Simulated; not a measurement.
## ZnS (F-43m) under biaxial strain in the (001) plane

Wanted: the shifts of the zone-centre modes of ZnS (F-43m) with strain.

Method: DFT LDA, scalar-relativistic, plane waves, PAW; PAW set soft_1.

The database entry behind the starting cell differs from later determinations by our own check (about 0.1 % short), so it need not match the best structure at ambient conditions.

## 1. The starting structure

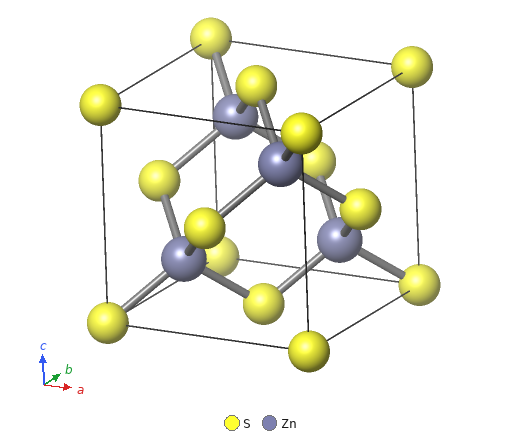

Start, viewed slightly off an axis; sulfur yellow, zinc blue. This picture shows the conventional cell, with its axes. Bonds to atoms that aren't drawn are left out. Some periodic images of atoms are drawn too.

## 2. Relaxation

Harmonic phonons are second derivatives at a point where the forces vanish, and they are wanted at zero stress, so atoms and cell are relaxed first.

The input, input.yaml:

```yaml
crystal:
  lattice:
    - [0.0, 2.702, 2.702]
    - [2.702, 0.0, 2.702]
    - [2.702, 2.702, 0.0]
  atoms:
    - { symbol: S, position: [0.0, 0.0, 0.0] }
    - { symbol: Zn, position: [0.75, 0.75, 0.75] }
kpoints:
  mp_grid: { grid: [10, 10, 10] }
hamiltonian:
  xc: lda
  pseudopotentials: { kind: paw, paw: { folder: soft_1 }, xc_functional: pbe }
scf:
  occupations: { method: gaussian, width: 0.02 }
output:
  forces: true
  stress: true
  eigenvalues: true
  write_density: true
  write_potential: true
  elf: true
  volumetric_format: npy
relax:
  adjacent_minimum: "off"
  f_tol: 0.005
  max_steps: 80
  cell: { stress_tol: 0.05 }
```

On the command line:

```
$ dft run input.yaml --threads 4 --pin off --max-ram 10240MiB --backend cpu --events-out ev --progress --plain --runs-dir out
```

Numbers of over 12 decimals in the logs are rounded to 6 here.

The program printed:

```text
Engine: dft, aarch64-unknown-linux-gnu
Pseudopotentials: kind: paw
Pseudopotential: S, paw, valence charge 6, recommended cutoff 420 eV (normal), soft_1/S.paw
Pseudopotential: Zn, paw, valence charge 12, recommended cutoff 420 eV (normal), soft_1/Zn.paw
Functional definition: SPW92
  exchange = slater_x
  correlation = pw_c
Crystal: 2 atoms, lattice volume = 39.454 Å³
Basis set: ecut = 420 eV, 749 PW (Γ)
Bands: 13, of which v1, the nominal top of the filled ones, is band 9 counted from 1 (8 counted from 0)
Symmetry: 24 space group operations
Space group: F-43m (ITA 216), of the structure as read, at distance tolerance 3.4e-5 Å
k-points: 47 of 1000 (time reversal used)
Non-local potential: S, projectors of the file, l = 0: 2, l = 1: 2, l = 2: 1
Non-local potential: Zn, projectors of the file, l = 0: 2, l = 1: 2, l = 2: 3, l = 3: 1
PAW form: soft (Blöchl's): semilocal exchange-correlation on the pseudo side does not see the compensation charge
PAW frozen core: S, regenerated for the run's functional, and the local potential with it (the file was generated under x = pbe(κ = 0.804, μ = 0.219515), c = pbe(β = 0.066725))
PAW frozen core: Zn, regenerated for the run's functional, and the local potential with it (the file was generated under x = pbe(κ = 0.804, μ = 0.219515), c = pbe(β = 0.066725))
PAW one-centre angular grid: S, 110 points (default); XC on 64 Gauss nodes
PAW one-centre angular grid: Zn, 590 points (default); XC on 64 Gauss nodes
Initial density: superposition of atomic densities (chi_scale 0.1, normalization cell, long waves kept (reshape's long-wave potential 0.00 eV rms))
Initial wavefunctions: pseudopotential atomic-orbital guess
Functional: x = slater, c = lda
SCF iter   1: F=—  HF=-4117.509465 eV  |F-HF|=—  |Δ(HF+E_count)|=         —  Δρ=3.81e-2  dr2=3.36e-1  ethr=3.10e-3  ⟨swp⟩=6.5  Hψ=4482  notcnv=0
preconditioner: auto → none  [insulator: Δε(μ)=2.092 eV  Ē_g=12.511 eV  σ=0.020 eV  W_gap=1.00  n_scr=14 (ndim 8)  ℏωp=25.1 eV  f_vac=0.000  D(μ)=0.00/eV (n_scr^D=0)  ε∞_Penn≈5.0]
SCF iter   2: F=—  HF=-4117.425619 eV  |F-HF|=—  |Δ(HF+E_count)|=   8.38e-2  Δρ=1.42e-2  dr2=4.22e-2  ethr=1.87e-3  ⟨swp⟩=2.0  Hψ=1551  notcnv=0
SCF iter   3: F=—  HF=-4117.412497 eV  |F-HF|=—  |Δ(HF+E_count)|=   1.31e-2  Δρ=9.45e-3  dr2=1.72e-2  ethr=2.34e-4  ⟨swp⟩=2.0  Hψ=1185  notcnv=0
SCF iter   4: F=—  HF=-4117.408094 eV  |F-HF|=—  |Δ(HF+E_count)|=   4.40e-3  Δρ=2.09e-3  dr2=1.20e-3  ethr=9.58e-5  ⟨swp⟩=2.0  Hψ=1542  notcnv=0
SCF iter   5: F=—  HF=-4117.407970 eV  |F-HF|=—  |Δ(HF+E_count)|=   1.24e-4  Δρ=6.15e-4  dr2=8.33e-5  ethr=6.67e-6  ⟨swp⟩=2.4  Hψ=1074  notcnv=0
SCF iter   6: F=—  HF=-4117.407989 eV  |F-HF|=—  |Δ(HF+E_count)|=   1.82e-5  Δρ=9.31e-5  dr2=1.46e-6  ethr=4.63e-7  ⟨swp⟩=2.3  Hψ=1016  notcnv=0
SCF iter   7: F=-4117.407988 eV  HF=-4117.407988 eV  |F-HF|=1.40e-8  |Δ(HF+E_count)|=   1.21e-7  Δρ=8.63e-6  dr2=2.01e-8  ethr=5.56e-10  ⟨swp⟩=9.0  Hψ=5242  notcnv=0
SCF 1 converged in 7 iterations: F = -4117.407988 eV  dr2 = 2.01e-8
  greatest PAW one-centre occupation: 0.984 electrons in one spin orbital (limit 2), on the Zn atom at site 1 (counted from 0), in its partial waves of l = 2
relax step   1: F+E_penalty+E_count = -4117.40798838 eV  Δ(F+E_penalty+E_count) = +0.000e0 eV  max|allowed force component| = 2.035e-16 eV/Å  Δτ_max = 0.0000 Å  P = -4.555 GPa  Ω = 39.454 Å³  (7 SCF iters, dr2 threshold 1.00e-7 eV, accepted)
Crystal: 2 atoms, lattice volume = 38.079 Å³
Basis set: ecut = 420 eV, 725 PW (Γ)
Initial density: handed on by an earlier stage of this run
Initial wavefunctions: those handed on with the density
iter 1 solved again at ethr=6.43e-6 eV; its pass at ethr=3.10e-3 eV (dr2=1.16e-3 eV) is discarded
SCF iter   1: F=—  HF=-4117.437456 eV  |F-HF|=—  |Δ(HF+E_count)|=         —  Δρ=1.64e-3  dr2=1.12e-3  ethr=6.43e-6  ⟨swp⟩=2.0  Hψ=5284  notcnv=0
preconditioner: auto → none  [insulator: Δε(μ)=2.018 eV  Ē_g=12.301 eV  σ=0.020 eV  W_gap=1.00  n_scr=14 (ndim 8)  ℏωp=25.5 eV  f_vac=0.010  D(μ)=0.00/eV (n_scr^D=0)  ε∞_Penn≈5.3]
SCF iter   2: F=—  HF=-4117.437125 eV  |F-HF|=—  |Δ(HF+E_count)|=   3.31e-4  Δρ=6.39e-4  dr2=1.67e-4  ethr=6.21e-6  ⟨swp⟩=2.7  Hψ=1170  notcnv=0
SCF iter   3: F=—  HF=-4117.437091 eV  |F-HF|=—  |Δ(HF+E_count)|=   3.44e-5  Δρ=4.96e-4  dr2=4.81e-5  ethr=9.30e-7  ⟨swp⟩=2.0  Hψ=987  notcnv=0
SCF iter   4: F=—  HF=-4117.437075 eV  |F-HF|=—  |Δ(HF+E_count)|=   1.59e-5  Δρ=8.23e-5  dr2=1.80e-6  ethr=2.67e-7  ⟨swp⟩=2.1  Hψ=917  notcnv=0
SCF iter   5: F=-4117.437075 eV  HF=-4117.437075 eV  |F-HF|=2.13e-8  |Δ(HF+E_count)|=   3.30e-7  Δρ=2.27e-5  dr2=8.19e-8  ethr=1.11e-9  ⟨swp⟩=7.8  Hψ=4495  notcnv=0
SCF 2 converged in 5 iterations: F = -4117.437075 eV  dr2 = 8.19e-8
  greatest PAW one-centre occupation: 0.983 electrons in one spin orbital (limit 2), on the Zn atom at site 1 (counted from 0), in its partial waves of l = 2
relax step   2: F+E_penalty+E_count = -4117.43707470 eV  Δ(F+E_penalty+E_count) = -2.909e-2 eV  max|allowed force component| = 6.939e-17 eV/Å  Δτ_max = 0.0000 Å  P = -2.026 GPa  Ω = 38.079 Å³  energy of the carried Pulay correction = +4.901e-4 eV  (5 SCF iters, dr2 threshold 2.00e-7 eV, accepted)
Crystal: 2 atoms, lattice volume = 37.045 Å³
iter 1 solved again at ethr=4.54e-6 eV; its pass at ethr=3.10e-3 eV (dr2=8.18e-4 eV) is discarded
SCF iter   1: F=—  HF=-4117.443652 eV  |F-HF|=—  |Δ(HF+E_count)|=         —  Δρ=1.40e-3  dr2=7.64e-4  ethr=4.54e-6  ⟨swp⟩=2.0  Hψ=5318  notcnv=0
preconditioner: auto → none  [insulator: Δε(μ)=2.139 eV  Ē_g=12.442 eV  σ=0.020 eV  W_gap=1.00  n_scr=14 (ndim 8)  ℏωp=25.9 eV  f_vac=0.009  D(μ)=0.00/eV (n_scr^D=0)  ε∞_Penn≈5.3]
SCF iter   2: F=—  HF=-4117.443431 eV  |F-HF|=—  |Δ(HF+E_count)|=   2.21e-4  Δρ=5.64e-4  dr2=1.19e-4  ethr=4.24e-6  ⟨swp⟩=2.5  Hψ=1145  notcnv=0
SCF iter   3: F=—  HF=-4117.443408 eV  |F-HF|=—  |Δ(HF+E_count)|=   2.39e-5  Δρ=4.11e-4  dr2=3.20e-5  ethr=6.60e-7  ⟨swp⟩=2.0  Hψ=987  notcnv=0
SCF iter   4: F=—  HF=-4117.443397 eV  |F-HF|=—  |Δ(HF+E_count)|=   1.03e-5  Δρ=7.12e-5  dr2=1.32e-6  ethr=1.78e-7  ⟨swp⟩=2.1  Hψ=905  notcnv=0
SCF iter   5: F=-4117.443397 eV  HF=-4117.443397 eV  |F-HF|=2.07e-8  |Δ(HF+E_count)|=   1.55e-7  Δρ=1.87e-5  dr2=5.33e-8  ethr=1.11e-9  ⟨swp⟩=11.2  Hψ=5292  notcnv=0
SCF 3 converged in 5 iterations: F = -4117.443397 eV  dr2 = 5.33e-8
relax step   3: F+E_penalty+E_count = -4117.44339709 eV  Δ(F+E_penalty+E_count) = -6.322e-3 eV  max|allowed force component| = 4.163e-17 eV/Å  Δτ_max = 0.0000 Å  P = +0.243 GPa  Ω = 37.045 Å³  energy of the carried Pulay correction = +8.705e-4 eV  (5 SCF iters, dr2 threshold 2.00e-7 eV, accepted)
[...]
relax step   4: F+E_penalty+E_count = -4117.44343482 eV  Δ(F+E_penalty+E_count) = -3.773e-5 eV  max|allowed force component| = 7.286e-17 eV/Å  Δτ_max = 0.0000 Å  P = -0.011 GPa  Ω = 37.153 Å³  energy of the carried Pulay correction = +8.302e-4 eV  (4 SCF iters, dr2 threshold 1.48e-7 eV, accepted)
Initial wavefunctions: pseudopotential atomic-orbital guess (no wavefunctions were taken with the density)
iter 1 solved again at ethr=2.32e-7 eV; its pass at ethr=3.10e-3 eV (dr2=4.18e-5 eV) is discarded
SCF iter   1: F=—  HF=-4117.442610 eV  |F-HF|=—  |Δ(HF+E_count)|=         —  Δρ=1.22e-4  dr2=1.54e-6  ethr=2.32e-7  ⟨swp⟩=3.3  Hψ=6448  notcnv=0
preconditioner: auto → none  [insulator: Δε(μ)=2.119 eV  Ē_g=12.431 eV  σ=0.020 eV  W_gap=1.00  n_scr=14 (ndim 8)  ℏωp=25.8 eV  f_vac=0.014  D(μ)=0.00/eV (n_scr^D=0)  ε∞_Penn≈5.3]
SCF iter   2: F=—  HF=-4117.442610 eV  |F-HF|=—  |Δ(HF+E_count)|=   3.06e-8  Δρ=1.25e-4  dr2=2.39e-6  ethr=8.56e-9  ⟨swp⟩=2.0  Hψ=991  notcnv=0
SCF iter   3: F=—  HF=-4117.442612 eV  |F-HF|=—  |Δ(HF+E_count)|=   1.09e-6  Δρ=1.07e-4  dr2=2.46e-6  ethr=8.56e-9  ⟨swp⟩=2.0  Hψ=987  notcnv=0
SCF iter   4: F=—  HF=-4117.442610 eV  |F-HF|=—  |Δ(HF+E_count)|=   1.21e-6  Δρ=3.82e-6  dr2=2.62e-9  ethr=8.56e-9  ⟨swp⟩=2.0  Hψ=987  notcnv=0
SCF iter   5: F=—  HF=-4117.442610 eV  |F-HF|=—  |Δ(HF+E_count)|=  3.34e-10  Δρ=1.26e-6  dr2=1.74e-10  ethr=1.46e-11  ⟨swp⟩=2.0  Hψ=1035  notcnv=0
SCF iter   6: F=-4117.442610 eV  HF=-4117.442610 eV  |F-HF|=1.82e-12  |Δ(HF+E_count)|=  3.64e-11  Δρ=1.28e-7  dr2=1.79e-12  ethr=1.00e-12  ⟨swp⟩=6.6  Hψ=2934  notcnv=0
SCF 5 converged in 6 iterations: F = -4117.442610 eV  dr2 = 1.79e-12
relax step   5: F+E_penalty+E_count = -4117.44261035 eV  Δ(F+E_penalty+E_count) = +8.245e-4 eV  max|allowed force component| = 7.170e-17 eV/Å  Δτ_max = 0.0000 Å  P = -0.013 GPa  Ω = 37.153 Å³  stress off target by 1.30e-2 GPa  SCF on the basis re-selected at this cell (its energy is not comparable with the rows above)  (6 SCF iters)
basis re-selected at this cell: Δ(F+E_penalty+E_count) = +8.245e-4 eV, ΔP = -0.002 GPa vs the last step (what re-selecting the basis moved, of the pressure what is left beyond the Pulay correction that the steps carried, after the strain that the cell walked since its last selection, with what the two solves' SCF thresholds leave and, on support functions, any second-order correction that the steps lacked; it is no m [...]
SCF converged after 6 iterations
Free energy (F): -4117.442610 eV
Harris-Foulkes:  -4117.442610 eV  (|F-HF|=1.82e-12)
Internal energy: -4117.442610 eV  (E = F + TS)
E sigma→0 (E₀):  -4117.442610 eV
Fermi energy:    7.356606 eV
--- Per-component energies (eV) ---
  E_band       = 8.485703
  E_kinetic    = 255.847976
  E_local      = -2233.151891  (includes V_loc(G=0)·N_el)
  E_nonlocal   = 857.446237
  E_hartree    = 848.201187
  E_xc         = -166.838497
  E_vxc        = -135.718069  (∫ρ·V_xc dr)
  E_paw        = -2401.925804  (= ΣΔE_a)
  E_vpaw       = -432.340693  (= ΣTr[D̂ρ^β])
  E_aug_tail   = -0.000258  (compensation charges beyond the density's cutoff)
  E_ewald      = -1278.731900
  E_core_change = 1.710341  (= ΣΔE_core)
  E_smearing   = -0.000000  (= −TS)
  E_closure    = -0.000000  (closes the sum)
  Σ components = -4117.442610   (vs F -4117.442610, Δ=0.00e0)
--- Forces (eV/Å), atoms counted from 1 ---
  atom   1  S     -0.00000000     0.00000000     0.00000000
  atom   2  Zn     0.00000000    -0.00000000    -0.00000000
  max |Σ_I F_I| component: 1.73e-17 eV/Å
--- Stress (GPa, compression-positive) ---
       -0.012998      -0.000000      -0.000000
       -0.000000      -0.012998       0.000000
       -0.000000       0.000000      -0.012998
  P = ⅓ Tr σ = -0.0130 GPa (-0.130 kbar)
--- Band table (eV; the first three rows and the last of 47) ---
  k-point 0: bands = [... 5 lower, 0.1076, 6.2970, 6.2970, 6.2970, 8.4160, 12.4662, 12.4662, 12.4662]
  k-point 1: bands = [... 5 lower, 0.1059, 5.4422, 6.1863, 6.1863, 9.0502, 12.3935, 12.6515, 12.6515]
  k-point 2: bands = [... 5 lower, 0.1056, 3.9831, 5.9201, 5.9201, 9.6608, 12.7101, 13.0161, 13.0161]
  k-point 46: bands = [... 5 lower, 0.5599, 1.3271, 3.2442, 3.3322, 11.3858, 12.0512, 14.5971, 14.6987]
--- Relaxed structure (4 steps of the walk, 4 accepted, 1 SCFs on fresh bases) ---
  F+E_penalty+E_count = -4117.44261035 eV   max|allowed force component| = 7.170e-17 eV/Å   (the final SCF, on the basis selected at the relaxed cell)
  cell:  # Å, volume = 37.1531 Å³
    - [0, 2.648429, 2.648429]
    - [2.648429, 0, 2.648429]
    - [2.648429, 2.648429, 0]
  atoms:
    - { symbol: S, position: [0, 0, 0] }
    - { symbol: Zn, position: [0.750000, 0.750000, 0.750000] }
```

The job ended after 3.9 s (4 threads of Arm Neoverse V2, shared host; peak memory 0.34 GiB).

The steps of the relaxation:

```
step  energy less that of the first step (eV)  largest force component (eV/Å)  pressure (GPa)  volume (Å³)
   1                                   0.0000                          0.0000           -4.55        39.45
   2                                  -0.0291                          0.0000           -2.03        38.08
   3                                  -0.0354                          0.0000            0.24        37.04
   4                                  -0.0354                          0.0000           -0.01        37.15
  5*                                  -0.0346                          0.0000           -0.01        37.15
```

Relaxation steps marked * repeat the geometry before them on a plane-wave basis chosen anew for their cell, so energy and pressure can jump there.

The run keeps the 24 symmetry operations that it works with, so distortions that break them were not tested.

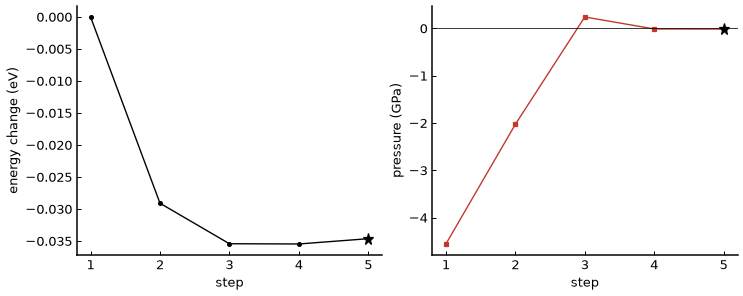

Energy and pressure along the relaxation. Stars mark steps on a basis chosen anew.

```
conventional cell, symmetrised  before  after  change
                         a (Å)   5.404  5.297  -2.0 %
                         b (Å)   5.404  5.297  -2.0 %
                         c (Å)   5.404  5.297  -2.0 %
              volume (Å³/atom)   19.73  18.58  -5.8 %
```

Final coordinates:

```xyz
2
Lattice="0.0000 2.6484 2.6484 2.6484 0.0000 2.6484 2.6484 2.6484 0.0000" Properties=species:S:1:pos:R:3 pbc="T T T"
S     0.0000    0.0000    0.0000
Zn    3.9726    3.9726    3.9726
```

This step gave:

- pressure: -0.01300 GPa
- gap on the k-mesh: 2.119 eV
- volume per atom: 18.58 Å³

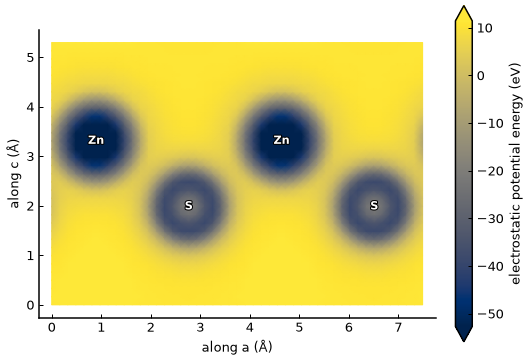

Electrostatic potential energy in the ac plane of a cell with a along [110], b along [-110] and c along [001] of the cube at fractional y = 0.000, with atoms of S and Zn within 0.2 Å of it. With pseudopotentials it is smooth inside the atoms' cores, unlike the true potential. The map starts off the cell's origin, so that atoms lie inside it.

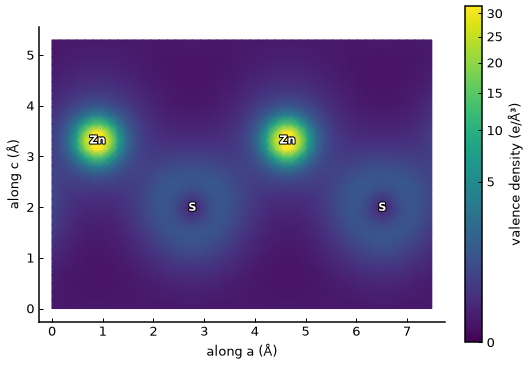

Valence density in the ac plane of a cell with a along [110], b along [-110] and c along [001] of the cube at fractional y = 0.000, with atoms of S and Zn within 0.2 Å of it. It is the smooth field of the valence electrons, not physical close to the nuclei. The map starts off the cell's origin, so that atoms lie inside it. The colour scale is stretched toward low values.

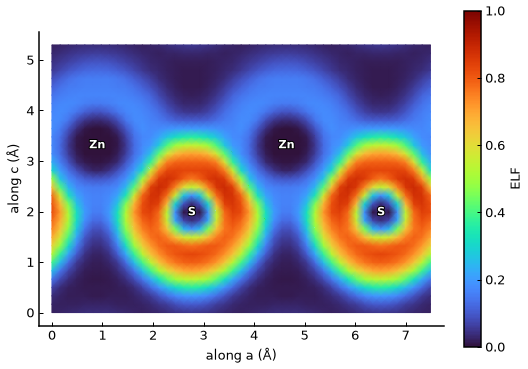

ELF in the ac plane of a cell with a along [110], b along [-110] and c along [001] of the cube at fractional y = 0.000, with atoms of S and Zn within 0.2 Å of it. It is the smooth field of the valence electrons, not physical close to the nuclei. The map starts off the cell's origin, so that atoms lie inside it.

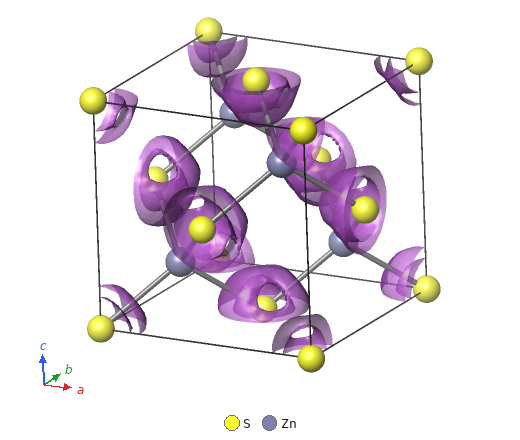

Surface of ELF = 0.8. Bonds to atoms that aren't drawn are left out.

In this step the volume went from 19.73 to 18.58 Å³/atom.

## 3. Tight relaxation

Phonons need small forces and stress, so the relaxation is finished with tight tolerances on 12×12×12 k points.

The input, input.yaml:

```yaml
crystal:
  lattice:
    - [0.0, 2.6484291589, 2.6484291589]
    - [2.6484291589, 0.0, 2.6484291589]
    - [2.6484291589, 2.6484291589, 0.0]
  atoms:
    - { symbol: S, position: [0.0, 0.0, 0.0] }
    - { symbol: Zn, position: [0.75, 0.75, 0.75] }
kpoints:
  mp_grid: { grid: [12, 12, 12] }
hamiltonian:
  xc: lda
  pseudopotentials: { kind: paw, paw: { folder: soft_1 }, xc_functional: pbe }
scf:
  occupations: { method: fixed }
output:
  forces: true
  stress: true
  eigenvalues: true
relax:
  adjacent_minimum: "off"
  f_tol: 0.001
  max_steps: 60
  cell: { stress_tol: 0.01 }
```

The program printed:

```text
[...]
Crystal: 2 atoms, lattice volume = 37.153 Å³
Basis set: ecut = 420 eV, 725 PW (Γ)
Bands: 13, of which v1, the nominal top of the filled ones, is band 9 counted from 1 (8 counted from 0)
Symmetry: 24 space group operations
[...]
k-points: 72 of 1728 (time reversal used)
[...]
k-point 71: bands = [... 5 lower, 0.5833, 1.3201, 3.1883, 3.2863, 11.8024, 12.4468, 14.0808, 14.2587]
--- Relaxed structure (2 steps of the walk, 2 accepted, 1 SCFs on fresh bases) ---
[...]
cell:  # Å, volume = 37.1501 Å³
    - [0, 2.648358, 2.648358]
    - [2.648358, 0, 2.648358]
    - [2.648358, 2.648358, 0]
  atoms:
    - { symbol: S, position: [0, 0, 0] }
    - { symbol: Zn, position: [0.75, 0.75, 0.75] }
[key lines of the parts left out:]
SCF converged after 6 iterations
Free energy (F): -4117.442650 eV
Fermi energy:    6.298101 eV
P = ⅓ Tr σ = -0.0059 GPa (-0.059 kbar)
```

Wall time 3.2 s (4 threads); peak memory 0.35 GiB; 12 s of CPU time.

Little changed from the start: no atom moved by 0.005 Å and no cell edge by 0.1 %.

This step gave:

* pressure: -0.005863 GPa

The forces vanish by symmetry and the pressure is -0.006 GPa, within the tolerances set. The cell now holds 18.58 Å³/atom.

(Continued in part 2 of 3.)

[Logs are printed without paths, hosts, clocks, repeated set-up lines and the standing remarks that a program may print on its own settings, such as how far it seeks lower states.]

[Hosts, paths, dates, database ids (printed as entryN), source tags and the programs' standing remarks are cut or masked in the printed files.]
